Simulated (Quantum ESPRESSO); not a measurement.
# puckered SnSe, 1 layer: a series in strain along the first axis, part 2 of 8

What law, if any, do the results for puckered SnSe, 1 layer follow against strain along the first axis?

Quantum ESPRESSO 7.5; plane-wave DFT, PBE, GBRV ultrasoft pseudopotentials.

So far. Step 2 (Relaxing cell and ions of the reference):  The last row is no step: it is a fresh SCF in the final cell with a new plane-wave basis, +18 meV from the row before, a sign that the cell is biased by the basis (Pulay stress).

## (3) Relaxing the ions, -4 %

Contents of m0.relax.in:

```
&control
  prefix = 'm0.relax'
  outdir = './out'
  pseudo_dir = './pseudo'
  nstep = 40
  forc_conv_thr = 0.0003
  calculation = 'relax'
  tstress = .true.
/
&system
  ibrav = 0
  nat = 4
  ntyp = 2
  ecutwfc = 50
  ecutrho = 250
  occupations = 'smearing'
  smearing = 'fd'
  degauss = 0.002
/
&electrons
  conv_thr = 1e-09
  mixing_beta = 0.4
  electron_maxstep = 120
  mixing_mode = 'plain'
/
&ions
/
ATOMIC_SPECIES
  Sn  118.7100  sn_pbe_v1.4.uspp.F.UPF
  Se  78.9710  se_pbe_v1.uspp.F.UPF
CELL_PARAMETERS angstrom
  4.14726652896000 0.00000000000000 0.00000000000000
  0.00000000000000 4.26358158400000 0.00000000000000
  0.00000000000000 0.00000000000000 17.79360000000000
ATOMIC_POSITIONS crystal
  Sn  0.016632024400 0.000000000000 0.422896484500
  Se  0.483367975600 0.500000000000 0.423993034400
  Se  0.983367975600 0.000000000000 0.576006965600
  Sn  0.516632024400 0.500000000000 0.577103515500
K_POINTS automatic
  8 8 1 0 0 0
```

Started as:

```bash
OMP_NUM_THREADS=1 mpirun -n 4 pw.x -nk 4 -in m0.relax.in > m0.relax.out
```

What it wrote:

```text
[banner, memory and clock lines left out]
Program PWSCF v.7.5 starts
[citation notice left out]

[...]
Message from routine setup:
[...]
bravais-lattice index     =            0
     lattice parameter (alat)  =       7.8372  a.u.
     unit-cell volume          =    2123.2295 (a.u.)^3
     number of atoms/cell      =            4
     number of atomic types    =            2
     number of electrons       =        40.00
     number of Kohn-Sham states=           24
     kinetic-energy cutoff     =      50.0000  Ry
     charge density cutoff     =     250.0000  Ry
     scf convergence threshold =      1.0E-09
     mixing beta               =       0.4000
     number of iterations used =            8  plain     mixing
     energy convergence thresh.=      1.0E-04
     force convergence thresh. =      3.0E-04
     Exchange-correlation= SLA  PW   PBE  PBE
                           (   1   4   3   4   0   0   0)
     nstep                     =           40

[...]
PseudoPot. # 1 for Sn read from file:
     ./pseudo/sn_pbe_v1.4.uspp.F.UPF
     Pseudo is Ultrasoft + core correction, Zval = 14.0
     Generated by new atomic code, or converted to UPF format
     Using radial grid of  891 points,  6 beta functions with:
                l(1) =   0
                l(2) =   0
                l(3) =   1
                l(4) =   1
                l(5) =   2
                l(6) =   2
     Q(r) pseudized with  8 coefficients,  rinner =    1.350   1.350   1.350
                                                       1.350   1.350

     PseudoPot. # 2 for Se read from file:
     ./pseudo/se_pbe_v1.uspp.F.UPF
     Pseudo is Ultrasoft + core correction, Zval =  6.0
     Generated by new atomic code, or converted to UPF format
     Using radial grid of  877 points,  6 beta functions with:
                l(1) =   0
                l(2) =   0
                l(3) =   1
                l(4) =   1
                l(5) =   2
                l(6) =   2
     Q(r) pseudized with  8 coefficients,  rinner =    1.300   1.300   1.300
                                                       1.300   1.300

     atomic species   valence    mass     pseudopotential
     Sn               14.00   118.71000     Sn( 1.00)
     Se                6.00    78.97100     Se( 1.00)

      4 Sym. Ops. (no inversion) found ( 2 have fractional translation)

[...]
number of k points=    25  Fermi-Dirac smearing, width (Ry)=  0.0020
[...]
Dense  grid:   141803 G-vectors     FFT dimensions: (  40,  48, 180)

     Smooth grid:   101449 G-vectors     FFT dimensions: (  36,  40, 160)

     Check: negative core charge=   -0.000001

     Initial potential from superposition of free atoms

     starting charge      37.9998, renormalised to      40.0000

     negative rho (up, down):  3.194E-04 0.000E+00
     Starting wfcs are   26 randomized atomic wfcs

     per-process dynamical memory:   125.9 Mb

     Self-consistent Calculation

     iteration #  1     ecut=    50.00 Ry     beta= 0.40
     Davidson diagonalization with overlap
     ethr =  1.00E-02,  avg # of iterations =  3.6

     negative rho (up, down):  1.118E-04 0.000E+00

     total energy              =    -405.59662390 Ry
     estimated scf accuracy    <       1.23854143 Ry

     iteration #  2     ecut=    50.00 Ry     beta= 0.40
[...]
negative rho (up, down):  2.119E-04 0.000E+00

[...]
total energy              =    -405.77788195 Ry
     estimated scf accuracy    <       0.11299015 Ry

     iteration #  3     ecut=    50.00 Ry     beta= 0.40
[...]
negative rho (up, down):  2.955E-04 0.000E+00

[...]
total energy              =    -405.80190182 Ry
     estimated scf accuracy    <       0.01154160 Ry

     iteration #  4     ecut=    50.00 Ry     beta= 0.40
[...]
negative rho (up, down):  3.620E-04 0.000E+00

[...]
total energy              =    -405.80287399 Ry
     estimated scf accuracy    <       0.00227257 Ry

     iteration #  5     ecut=    50.00 Ry     beta= 0.40
[...]
negative rho (up, down):  4.179E-04 0.000E+00

[...]
total energy              =    -405.80295737 Ry
     estimated scf accuracy    <       0.00037709 Ry

     iteration #  6     ecut=    50.00 Ry     beta= 0.40
[...]
negative rho (up, down):  4.333E-04 0.000E+00

[...]
total energy              =    -405.80303113 Ry
     estimated scf accuracy    <       0.00001428 Ry

[...]
iteration #  9     ecut=    50.00 Ry     beta= 0.40
[...]
negative rho (up, down):  4.456E-04 0.000E+00

[...]
total energy              =    -405.80305484 Ry
     estimated scf accuracy    <       0.00000023 Ry

     iteration # 10     ecut=    50.00 Ry     beta= 0.40
[...]
negative rho (up, down):  4.468E-04 0.000E+00

[...]
total energy              =    -405.80305496 Ry
     estimated scf accuracy    <       0.00000002 Ry

     iteration # 11     ecut=    50.00 Ry     beta= 0.40
[...]
negative rho (up, down):  4.476E-04 0.000E+00

[...]
total energy              =    -405.80305498 Ry
     estimated scf accuracy    <       0.00000001 Ry

     iteration # 12     ecut=    50.00 Ry     beta= 0.40
[...]
negative rho (up, down):  4.488E-04 0.000E+00

[...]
End of self-consistent calculation

          k = 0.0000 0.0000 0.0000 ( 12645 PWs)   bands (ev):

   -21.4123 -21.3989 -21.3917 -21.3914 -21.3846 -21.3792 -21.3704 -21.3689
   -21.3544 -21.3525 -13.7770 -12.6624  -6.2748  -5.3453  -3.7242  -3.5579
    -3.2005  -2.3563  -2.0256  -0.7960   1.2943   3.3167   3.4854   4.3256

          k = 0.0000 0.1216 0.0000 ( 12642 PWs)   bands (ev):

   -21.4103 -21.3975 -21.3928 -21.3908 -21.3860 -21.3791 -21.3697 -21.3681
   -21.3545 -21.3536 -13.7021 -12.6455  -6.6319  -5.6859  -3.8100  -3.2288
    -3.0655  -1.9825  -1.7804  -0.8303   1.2945   3.5210   3.5682   3.7108

[...]
the Fermi energy is     0.4918 ev

!    total energy              =    -405.80305499 Ry
     estimated scf accuracy    <          4.9E-10 Ry
     smearing contrib. (-TS)   =      -0.00000000 Ry
     internal energy E=F+TS    =    -405.80305498 Ry

     The total energy is F=E-TS. E is the sum of the following terms:
     one-electron contribution =   -1043.49963350 Ry
     hartree contribution      =     534.73510489 Ry
     xc contribution           =    -145.37147782 Ry
     ewald contribution        =     248.33295144 Ry

     convergence has been achieved in  12 iterations

     negative rho (up, down):  4.488E-04 0.000E+00

     Forces acting on atoms (cartesian axes, Ry/au):

     atom    1 type  1   force =    -0.00383631    0.00000000   -0.00413402
     atom    2 type  2   force =     0.00383631   -0.00000000   -0.00244067
     atom    3 type  2   force =     0.00383631    0.00000000    0.00244067
     atom    4 type  1   force =    -0.00383631    0.00000000    0.00413402

     Total force =     0.010245     Total SCF correction =     0.000053

     Computing stress (Cartesian axis) and pressure

     negative rho (up, down):  4.488E-04 0.000E+00
          total   stress  (Ry/bohr**3)                   (kbar)     P=        6.17
   0.00008211   0.00000000   0.00000000           12.08        0.00        0.00
   0.00000000   0.00005491   0.00000000            0.00        8.08        0.00
   0.00000000   0.00000000  -0.00001123            0.00        0.00       -1.65

     BFGS Geometry Optimization
     Energy error            =      1.0E-04 Ry
     Gradient error          =      4.1E-03 Ry/Bohr

     number of scf cycles    =   1
     number of bfgs steps    =   0

     energy             new  =    -405.8030549855 Ry

     new trust radius        =       0.0056398059 bohr
     new conv_thr            =       0.0000000010 Ry

ATOMIC_POSITIONS (crystal)
Sn               0.0161425238        0.0000000000        0.4227735398
Se               0.4838574762        0.5000000000        0.4239204494
Se               0.9838574762        0.0000000000        0.5760795506
Sn               0.5161425238        0.5000000000        0.5772264602

[...]
NEW-OLD atomic charge density approx. for the potential

     Check: negative core charge=   -0.000001

     negative rho (up, down):  4.482E-04 0.000E+00

     per-process dynamical memory:   132.5 Mb

[...]
!    total energy              =    -405.80315430 Ry
[...]
Total force =     0.009178     Total SCF correction =     0.000021
[...]
number of bfgs steps    =   1
[...]
energy             new  =    -405.8031543035 Ry
[...]
WARNING: bfgs curvature condition failed, Theta= 0.895
     new trust radius        =       0.0062037864 bohr
[...]
!    total energy              =    -405.80325180 Ry
[...]
Total force =     0.008104     Total SCF correction =     0.000001
[...]
number of bfgs steps    =   2
[...]
energy             new  =    -405.8032518044 Ry
[...]
new trust radius        =       0.0093056797 bohr
[...]
!    total energy              =    -405.80337752 Ry
[...]
Total force =     0.006752     Total SCF correction =     0.000005
[...]
number of bfgs steps    =   3
[...]
energy             new  =    -405.8033775190 Ry
[...]
new trust radius        =       0.0139585195 bohr
[...]
!    total energy              =    -405.80352536 Ry
[...]
Total force =     0.005324     Total SCF correction =     0.000015
[...]
number of bfgs steps    =   4
[...]
energy             new  =    -405.8035253581 Ry
[...]
new trust radius        =       0.0209377793 bohr
[...]
!    total energy              =    -405.80367136 Ry
[...]
Total force =     0.004757     Total SCF correction =     0.000004
[...]
number of bfgs steps    =   5
[...]
energy             new  =    -405.8036713639 Ry
[...]
new trust radius        =       0.0246850804 bohr
[...]
!    total energy              =    -405.80376279 Ry
[...]
Total force =     0.005705     Total SCF correction =     0.000015
[...]
number of bfgs steps    =   6
[...]
energy             new  =    -405.8037627880 Ry
[...]
new trust radius        =       0.0140586332 bohr
[...]
!    total energy              =    -405.80381138 Ry
[...]
Total force =     0.005917     Total SCF correction =     0.000001
[...]
number of bfgs steps    =   7
[...]
energy             new  =    -405.8038113804 Ry
[...]
new trust radius        =       0.0154644965 bohr
[...]
Self-consistent Calculation

     iteration #  1     ecut=    50.00 Ry     beta= 0.40
     Davidson diagonalization with overlap
     ethr =  1.00E-06,  avg # of iterations =  6.8

     Threshold (ethr) on eigenvalues was too large:
     Diagonalizing with lowered threshold

     Davidson diagonalization with overlap
     ethr =  5.41E-08,  avg # of iterations =  6.0

     negative rho (up, down):  4.368E-04 0.000E+00

     total energy              =    -405.80387062 Ry
     estimated scf accuracy    <       0.00002254 Ry

[...]
iteration #  8     ecut=    50.00 Ry     beta= 0.40
[...]
negative rho (up, down):  4.382E-04 0.000E+00

[...]
End of self-consistent calculation

          k = 0.0000 0.0000 0.0000 ( 12645 PWs)   bands (ev):

   -21.4139 -21.4011 -21.3964 -21.3924 -21.3855 -21.3839 -21.3797 -21.3781
   -21.3650 -21.3622 -13.6683 -12.6009  -6.2178  -5.2908  -3.7256  -3.4516
    -3.1574  -2.2967  -2.0345  -0.7709   1.2398   3.4623   3.5292   4.4420

          k = 0.0000 0.1216 0.0000 ( 12642 PWs)   bands (ev):

   -21.4121 -21.3993 -21.3957 -21.3937 -21.3876 -21.3833 -21.3784 -21.3775
   -21.3651 -21.3633 -13.5946 -12.5827  -6.5705  -5.6438  -3.7777  -3.1103
    -3.0339  -1.9439  -1.7798  -0.8032   1.2380   3.4986   3.7550   3.7794

[...]
-2.6334  -2.6334  -1.7828  -1.782
```

Elapsed: 19 min, on 4 MPI ranks of Intel Xeon Platinum 8259CL at 2.50GHz (Skylake/Cascade Lake), shared host; peak memory 1.1 GiB.

Relaxation path:

```
step  energy less that of the first step (eV)  largest force (eV/Å)
   1                                   0.0000                0.1450
   2                                  -0.0014                0.1291
   3                                  -0.0027                0.1130
   4                                  -0.0044                0.0922
   5                                  -0.0064                0.0689
   6                                  -0.0084                0.0646
   7                                  -0.0096                0.0743
   8                                  -0.0103                0.0772
   9                                  -0.0111                0.0729
  10                                  -0.0123                0.0530
  11                                  -0.0129                0.0168
  12                                  -0.0129                0.0077
```

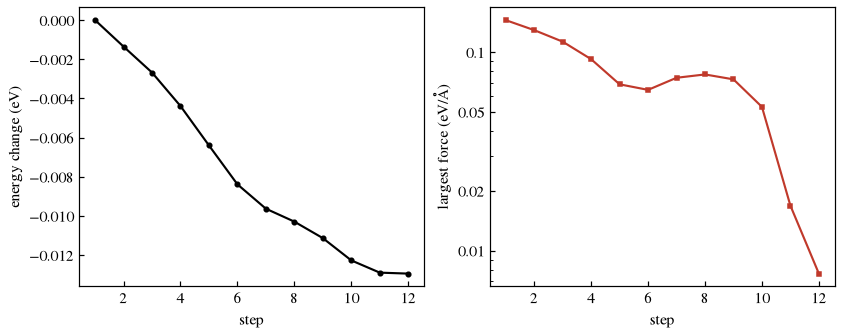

Energy and largest force along the relaxation.

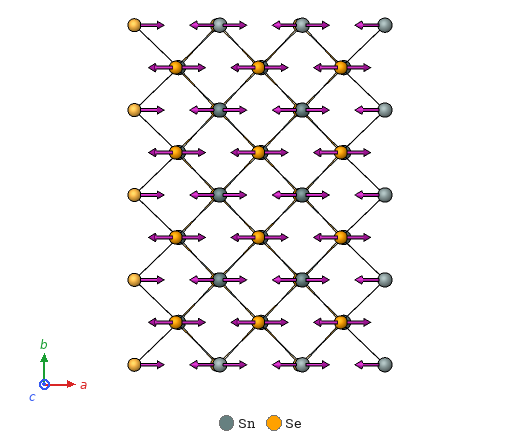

Displacements in the relaxation, exaggerated; the longest in the cell stands for 0.07 Å. 2×3×1 cells are drawn. Some periodic images of atoms are drawn too.

The atoms that moved most (Å):

```
atom      dx     dy      dz  length
 Sn4  -0.071  0.000   0.021   0.074
 Sn1  -0.071  0.000  -0.021   0.074
 Se2   0.071  0.000   0.003   0.071
 Se3   0.071  0.000  -0.003   0.071
```

Final coordinates:

```xyz
4
Lattice="4.1473 0.0000 0.0000 0.0000 4.2636 0.0000 0.0000 0.0000 17.7936" Properties=species:S:1:pos:R:3
Sn   -0.0022    0.0000    7.5037
Se    2.0758    2.1318    7.5475
Se    4.1495    0.0000   10.2461
Sn    2.0714    2.1318   10.2899
```

The relaxation lowers the energy by 3 meV an atom.

Read from the output:

| Property | Result |
| --- | --- |
| free energy | -5521.2448 eV |
| Fermi energy | 0.5175 eV |

[end of part 2 of 8]

[Logs are printed without paths, hosts, clocks, repeated set-up lines and the standing remarks that a program may print on its own settings, such as how far it seeks lower states.]

[Hosts, paths, dates, database ids (printed as entryN), source tags and the programs' standing remarks are cut or masked in the printed files.]

[Maps of the electrostatic potential energy from the unnamed code leave out the sawtooth potential of an applied field or a dipole correction, so their vacuum need not be flat; planar profiles and work functions include it.]
